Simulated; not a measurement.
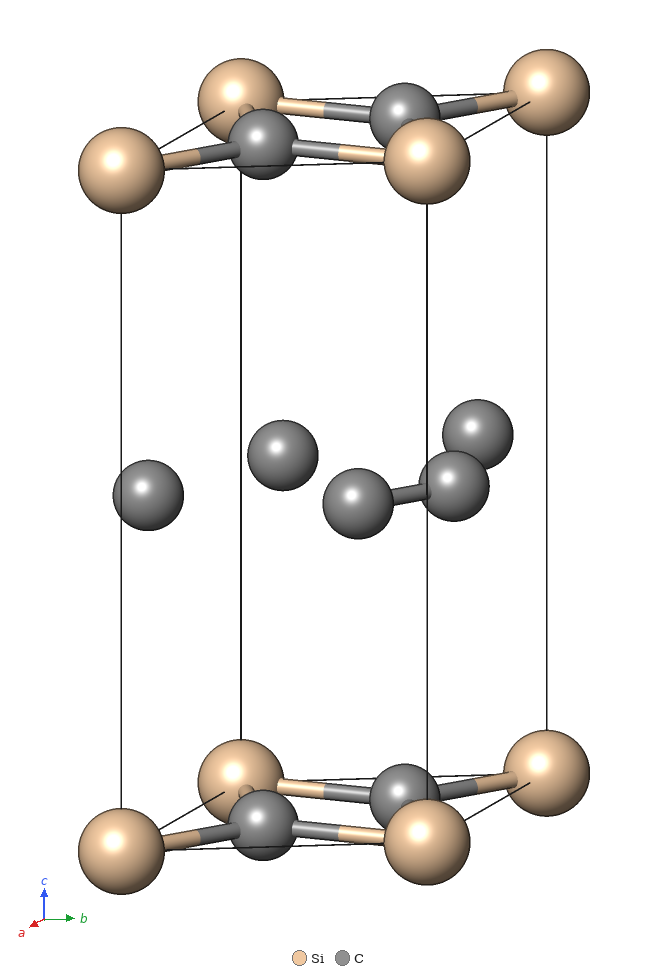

The image is a ball-and-stick drawing of a crystal, viewed slightly off an axis. One conventional unit cell is framed, with atoms on its boundary repeated. Cell: a = 3.60 Å, b = 3.60 Å, c = 8.19 Å, α = 90.00°, β = 90.00°, γ = 120.00°.

The structure was taken from a structure type filled with these elements by a generator (whether the compound takes this form wasn't checked). Earlier steps of the study may have refined or changed the cell and positions. It was run through an electronic-structure code as a DFT input.

> What is this?

The structure is one of SiC5. The lattice is primitive hexagonal and the space group P-62m (No. 189). Cell content 1 Si, 5 C; Z = 1. Si is coordinated by six C at about 2.1 Å. C takes two kinds of site: 2c with three Si in a trigonal planar arrangement at about 2.1 Å; 3g with two C in a bent arrangement at about 1.4 Å.

Calculation details: DFT PBE, scalar-relativistic, plane waves, PAW; a basis cut at 420 eV, k-point mesh 12×12×6, Gaussian smearing of 0.1 eV, no spin polarisation.

> Is the electronic structure metallic or gapped?

No gap: in this calculation bands cross the Fermi level.

> How charged are the atoms, by the Bader scheme?

Si +1.98 e; C -0.99 to 0.00 e.

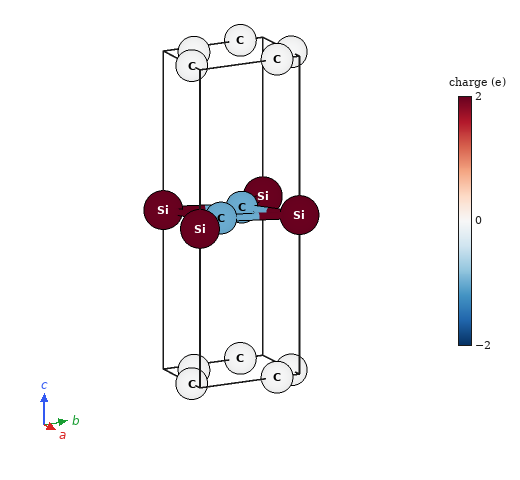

The atoms coloured by those charges. The run's cell of 6 atoms is drawn, so axes and origin can differ from the first picture.

> Do the forces and the stress vanish for this geometry?

Yes. All forces vanish to within 0.01 eV/Å. The pressure is 0.0 GPa, close to zero.

Cost: the PBE single point behind this (6 atoms in its input) took 1.9 min (wall time) on one thread of Intel Xeon at 2.7 GHz, with a peak memory of 0.5 GiB. The command was `dft run input.yaml --threads 1 --pin off --max-ram 2560MiB --backend cpu --events-out ev --progress --plain --runs-dir out`. The host was shared with other jobs. The program was a development build.
